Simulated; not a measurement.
Run report: Li3S2, geometry relaxation (part 2 of 2)

The same run, continued: Li3S2 (P6/mmm, 5 atoms in the cell); DFT PBE, scalar-relativistic, plane waves, PAW, no spin polarisation; cutoff 420 eV, 6×6×12 k-mesh, Gaussian smearing of 0.1 eV. The structure was made by swapping elements on the sites of another compound; it need not be a known phase. It belongs to a series of runs on one base structure; here: anti-La2O3 type (P321, No. 150).

Geometry of the input (Å; fractional positions):
```
6.7444  0.0000  0.0000
-3.3722  5.8408  0.0000
0.0000  0.0000  2.9911
Li 0.5000  0.5000  0.0000
Li 0.5000  0.0000  0.0000
Li 0.0000  0.5000  0.0000
S  0.3333  0.6667  0.5000
S  0.6667  0.3333  0.5000
```

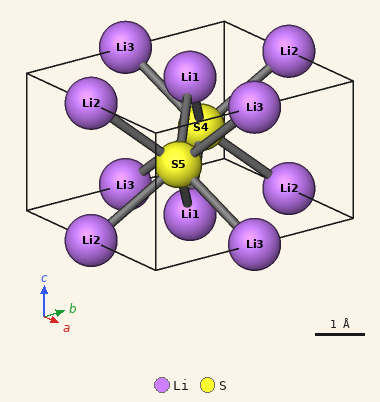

Figure 1. The geometry at step 2 of the log (ball-and-stick view of the cell of the calculation, seen slightly off an axis; atoms are numbered from 1 in the order of the input).

Output, continued:
```
SCF iter   1: F=—  HF=-2423.330982 eV  |F-HF|=—  |Δ(HF+E_count)|=         —  Δρ=3.55e-4  dr2=1.65e-4  ethr=8.29e-7  ⟨swp⟩=2.8  Hψ=5062  notcnv=0
preconditioner: auto → none  [insulator: Δε(μ)=1.109 eV  Ē_g=9.678 eV  σ=0.100 eV  W_gap=1.00  n_scr=12 (ndim 8)  ℏωp=13.2 eV  f_vac=0.256  D(μ)=0.00/eV (n_scr^D=0)  ε∞_Penn≈2.9]
SCF iter   2: F=—  HF=-2423.330979 eV  |F-HF|=—  |Δ(HF+E_count)|=   3.86e-6  Δρ=1.31e-4  dr2=1.17e-5  ethr=7.88e-7  ⟨swp⟩=2.0  Hψ=1083  notcnv=0
SCF iter   3: F=—  HF=-2423.330984 eV  |F-HF|=—  |Δ(HF+E_count)|=   5.55e-6  Δρ=5.50e-5  dr2=2.04e-6  ethr=5.57e-8  ⟨swp⟩=2.5  Hψ=1060  notcnv=0
SCF iter   4: F=-2423.330986 eV  HF=-2423.330986 eV  |F-HF|=2.25e-8  |Δ(HF+E_count)|=   1.80e-6  Δρ=4.16e-6  dr2=1.22e-8  ethr=2.38e-9  ⟨swp⟩=11.1  Hψ=5900  notcnv=0
SCF 3 converged in 4 iterations: F = -2423.330986 eV  dr2 = 1.22e-8
relax step   3: F+E_penalty+E_count = -2423.33098589 eV  Δ(F+E_penalty+E_count) = -2.989e-3 eV  max|allowed force component| = 3.608e-17 eV/Å  Δτ_max = 0.0000 Å  P = -0.005 GPa  Ω = 117.923 Å³  energy of the carried Pulay correction = +4.702e-6 eV  (4 SCF iters, dr2 threshold 5.00e-7 eV, accepted)
Initial wavefunctions: pseudopotential atomic-orbital guess (no wavefunctions were taken with the density)
iter 1 solved again at ethr=1.73e-7 eV; its pass at ethr=3.10e-3 eV (dr2=3.64e-5 eV) is discarded
SCF iter   1: F=—  HF=-2423.330901 eV  |F-HF|=—  |Δ(HF+E_count)|=         —  Δρ=2.59e-5  dr2=3.51e-8  ethr=1.73e-7  ⟨swp⟩=3.1  Hψ=6590  notcnv=0
preconditioner: auto → none  [insulator: Δε(μ)=1.108 eV  Ē_g=9.683 eV  σ=0.100 eV  W_gap=1.00  n_scr=12 (ndim 8)  ℏωp=13.2 eV  f_vac=0.257  D(μ)=0.00/eV (n_scr^D=0)  ε∞_Penn≈2.9]
SCF iter   2: F=—  HF=-2423.330968 eV  |F-HF|=—  |Δ(HF+E_count)|=   6.67e-5  Δρ=1.30e-5  dr2=9.08e-9  ethr=1.67e-10  ⟨swp⟩=2.9  Hψ=1426  notcnv=0
SCF iter   3: F=—  HF=-2423.330978 eV  |F-HF|=—  |Δ(HF+E_count)|=   9.77e-6  Δρ=3.62e-6  dr2=1.20e-9  ethr=4.33e-11  ⟨swp⟩=3.1  Hψ=1327  notcnv=0
SCF iter   4: F=-2423.330980 eV  HF=-2423.330980 eV  |F-HF|=1.79e-9  |Δ(HF+E_count)|=   2.07e-6  Δρ=2.00e-7  dr2=3.10e-11  ethr=1.00e-12  ⟨swp⟩=5.6  Hψ=4408  notcnv=0
SCF 4 converged in 4 iterations: F = -2423.330980 eV  dr2 = 3.10e-11
relax step   4: F+E_penalty+E_count = -2423.33097972 eV  Δ(F+E_penalty+E_count) = +6.177e-6 eV  max|allowed force component| = 3.516e-17 eV/Å  Δτ_max = 0.0000 Å  P = -0.005 GPa  Ω = 117.923 Å³  stress off target by 4.46e-2 GPa  SCF on the basis re-selected at this cell (its energy is not comparable with the rows above)  (4 SCF iters)
basis re-selected at this cell: Δ(F+E_penalty+E_count) = +6.177e-6 eV, ΔP = +0.000 GPa vs the last step (what re-selecting the basis moved, of the pressure what is left beyond the Pulay correction that the steps carried, after the strain that the cell walked since its last selection, with what the two solves' SCF thresholds leave and, on support functions, any second-order correction that the steps lacked; it is no measure of the basis error at this ecutwfc). This SCF's stress stands 4.46e-2 GPa from its target on what of the cell is left free (relax.cell.stress_tol is 5.00e-2 GPa) and its largest allowed force component is 3.52e-17 eV/Å (relax.f_tol is 1.00e-2 eV/Å): within both
WARN: The input density's exchange-correlation potential varies sharply where the density is thin. Do not read a vacuum level from v_tot or v_xc, or from such a field of the output density. On a cell that repeats whose density bears no net charge and no dipole along the vacuum's axis use v_es (v_loc + v_h of the components); under efield.dipole_correction with no amplitude use v_es + v_field, which holds any external_charges[].barrier, or the levels of the report's work_function block, which leave it out; under a non-zero efield.amplitude the vacuum is tilted and has no level; on a cell that repeats and bears such a dipole with no correction it is tilted too, and efield.dipole_correction with no amplitude gives each side of its ramp a level where efield: is served; in a cell that repeats whose density bears a net charge (total_charge, or a fill off its count) it is curved and has none; of a slab under crystal.periodic whose density bears no net charge use v_es, which has a level on each side, short of where the two are joined; of another it falls or rises all the way out and has none; of a slab beside external_charges read slab_vacuum_level instead, which it has where they leave it neutral. The grid or the basis barely resolves most such structure, and the values can differ between equally converged runs; as a rule a tighter scf.convergence.dr2_threshold does not remove it. Where the density itself ripples (under the LDA too) a higher basis.ecutwfc lessens it. The files hold the spikes' plane waves up to the density's cutoff. Files: v_tot and the like, and their columns of v_z.tsv (output.write_potential); v_xc and the like, and their columns of v_comp_z.tsv (output.write_potential_components); where files of the output density stand in their place, no point of their own thin density is over the threshold below, and this is of outcome.potential() and, of a run that writes arrays (npy), the arrays of these names. Measured: with its Gaussian average of σ = 0.25 Å subtracted twice, the exchange-correlation potential is over 0.1 eV at 866 of the grid points where the equally averaged density (valence and model cores) is under 1e-3 e/Å³, and 1.98 eV at the most among them, at an averaged density of 4.3e-4 e/Å³. See output.write_potential in the manual, Limitations
SCF converged after 4 iterations
Free energy (F): -2423.330980 eV
Harris-Foulkes:  -2423.330980 eV  (|F-HF|=1.79e-9)
Internal energy: -2423.330980 eV  (E = F + TS)
E sigma→0 (E₀):  -2423.330980 eV
Fermi energy:    1.455904 eV
--- Per-component energies (eV) ---
  E_band       = -317.729008
  E_kinetic    = 279.870429
  E_local      = -1049.126602  (includes V_loc(G=0)·N_el)
  E_nonlocal   = -42.352141
  E_hartree    = 379.883235
  E_xc         = -227.560542
  E_vxc        = -217.749000  (∫ρ·V_xc dr)
  E_paw        = -1263.736667  (= ΣΔE_a)
  E_vpaw       = -48.138214  (= ΣTr[D̂ρ^β])
  E_aug_tail   = 0.000050  (compensation charges beyond the density's cutoff)
  E_ewald      = -500.308742
  E_smearing   = -0.000000  (= −TS)
  E_closure    = 0.000000  (closes the sum)
  Σ components = -2423.330980   (vs F -2423.330980, Δ=0.00e0)
--- Forces (eV/Å), atoms counted from 1 ---
  atom   1  Li    -0.00000000     0.00000000     0.00000000
  atom   2  Li     0.00000000     0.00000000     0.00000000
  atom   3  Li    -0.00000000     0.00000000     0.00000000
  atom   4  S      0.00000000     0.00000000     0.00000000
  atom   5  S     -0.00000000    -0.00000000     0.00000000
  max |Σ_I F_I| component: 9.25e-18 eV/Å
--- Stress (GPa, compression-positive) ---
        0.014636      -0.000000       0.000000
       -0.000000       0.014636       0.000000
        0.000000       0.000000      -0.044566
  P = ⅓ Tr σ = -0.0051 GPa (-0.051 kbar)
--- Band table (eV; the first three rows and the last of 49) ---
  k-point 0: bands = ["-44.1044", "-44.1009", "-44.1009", "-11.2145", "-11.0544", "-1.8215", "-1.8215", "-1.2895", "-1.2895", "2.5985", "2.9389", "3.4838", "5.3446", "5.3446", "9.2094", "9.3041"]
  k-point 1: bands = ["-44.1037", "-44.1002", "-44.1002", "-11.1409", "-10.9716", "-1.7703", "-1.7703", "-1.2027", "-1.2027", "2.0071", "2.2904", "3.5973", "5.4437", "5.4437", "9.3091", "9.3091"]
  k-point 2: bands = ["-44.1018", "-44.0984", "-44.0984", "-10.9281", "-10.7309", "-1.6248", "-1.6248", "-0.9496", "-0.9496", "0.7193", "0.8989", "3.9182", "5.7287", "5.7287", "9.2862", "9.2862"]
  k-point 48: bands = ["-44.0922", "-44.0922", "-44.0907", "-9.5657", "-9.5657", "-3.1615", "-3.1615", "-1.0438", "-0.2268", "-0.2268", "0.7598", "5.3624", "6.4628", "6.4628", "7.5478", "7.6718"]
--- Relaxed structure (3 steps of the walk, 3 accepted, 1 SCFs on fresh bases) ---
  F+E_penalty+E_count = -2423.33097972 eV   max|allowed force component| = 3.516e-17 eV/Å   (the final SCF, on the basis selected at the relaxed cell)
  cell:  # Å, volume = 117.9230 Å³
    - [6.810917756415183, 2.9152282568255655e-11, 0.0]
    - [-3.405458878232838, 5.898427800127485, 0.0]
    - [0.0, 0.0, 2.9353288107322344]
  atoms:
    - { symbol: Li, position: [0.4999999999999999, 0.49999999999999994, 0.0] }
    - { symbol: Li, position: [0.5, 4.0389678347315804e-28, 0.0] }
    - { symbol: Li, position: [0.0, 0.5, 0.0] }
    - { symbol: S, position: [0.33333333333333326, 0.6666666666666667, 0.49999999999999994] }
    - { symbol: S, position: [0.6666666666666667, 0.3333333333333333, 0.49999999999999994] }
```

Trajectory as extended XYZ (Å, eV, eV/Å), 4 frames, from step=1 to step=4:
```
5
Lattice="6.7444 0.0000 0.0000 -3.3722 5.8408 0.0000 0.0000 0.0000 2.9911" Properties=species:S:1:pos:R:3:forces:R:3 step=1 energy=-2423.31574 pressure_GPa=-0.22
Li    1.6861    2.9204    0.0000    0.0000   0.0000   0.0000
Li    3.3722    0.0000    0.0000    0.0000   0.0000   0.0000
Li   -1.6861    2.9204    0.0000    0.0000   0.0000   0.0000
S     0.0000    3.8939    1.4955    0.0000   0.0000   0.0000
S     3.3722    1.9469    1.4955    0.0000   0.0000   0.0000
5
Lattice="6.8398 0.0000 0.0000 -3.4199 5.9234 0.0000 0.0000 0.0000 2.9085" Properties=species:S:1:pos:R:3:forces:R:3 step=2 energy=-2423.32800 pressure_GPa=0.14
Li    1.7099    2.9617    0.0000    0.0000   0.0000   0.0000
Li    3.4199    0.0000    0.0000    0.0000   0.0000   0.0000
Li   -1.7099    2.9617    0.0000    0.0000   0.0000   0.0000
S     0.0000    3.9489    1.4543    0.0000   0.0000   0.0000
S     3.4199    1.9745    1.4543    0.0000   0.0000   0.0000
5
Lattice="6.8109 0.0000 0.0000 -3.4055 5.8984 0.0000 0.0000 0.0000 2.9353" Properties=species:S:1:pos:R:3:forces:R:3 step=3 energy=-2423.33099 pressure_GPa=-0.01
Li    1.7027    2.9492    0.0000    0.0000   0.0000   0.0000
Li    3.4055    0.0000    0.0000    0.0000   0.0000   0.0000
Li   -1.7027    2.9492    0.0000    0.0000   0.0000   0.0000
S     0.0000    3.9323    1.4677    0.0000   0.0000   0.0000
S     3.4055    1.9661    1.4677    0.0000   0.0000   0.0000
5
Lattice="6.8109 0.0000 0.0000 -3.4055 5.8984 0.0000 0.0000 0.0000 2.9353" Properties=species:S:1:pos:R:3:forces:R:3 step=4 energy=-2423.33098 pressure_GPa=-0.01
Li    1.7027    2.9492    0.0000    0.0000   0.0000   0.0000
Li    3.4055    0.0000    0.0000    0.0000   0.0000   0.0000
Li   -1.7027    2.9492    0.0000    0.0000   0.0000   0.0000
S     0.0000    3.9323    1.4677    0.0000   0.0000   0.0000
S     3.4055    1.9661    1.4677    0.0000   0.0000   0.0000
```

Key numbers:

- outcome: converged
- space group (tolerance 0.01 Å): P6/mmm (191)
- electrons treated: 21
- free energy: −2423.3310 eV
- Fermi energy: 1.456 eV
- gap on the k-point mesh: none (metallic)
- pressure: −0.01 GPa
- final volume: 117.92 Å³
- largest force (length of the vector) at the end: under 0.001 eV/Å
- final cell: a = 6.811 Å, b = 6.811 Å, c = 2.935 Å, α = 90.00°, β = 90.00°, γ = 120.00°
- hardware: 1 thread of Intel Xeon (Granite Rapids), 192 GiB of memory available, shared host
- wall time: 11 s
- peak memory: 0.45 GiB

Notes:

The program warns: the exchange-correlation potential is rough where the density is thin. The cell holds an odd number of electrons but the run has no spin polarisation.
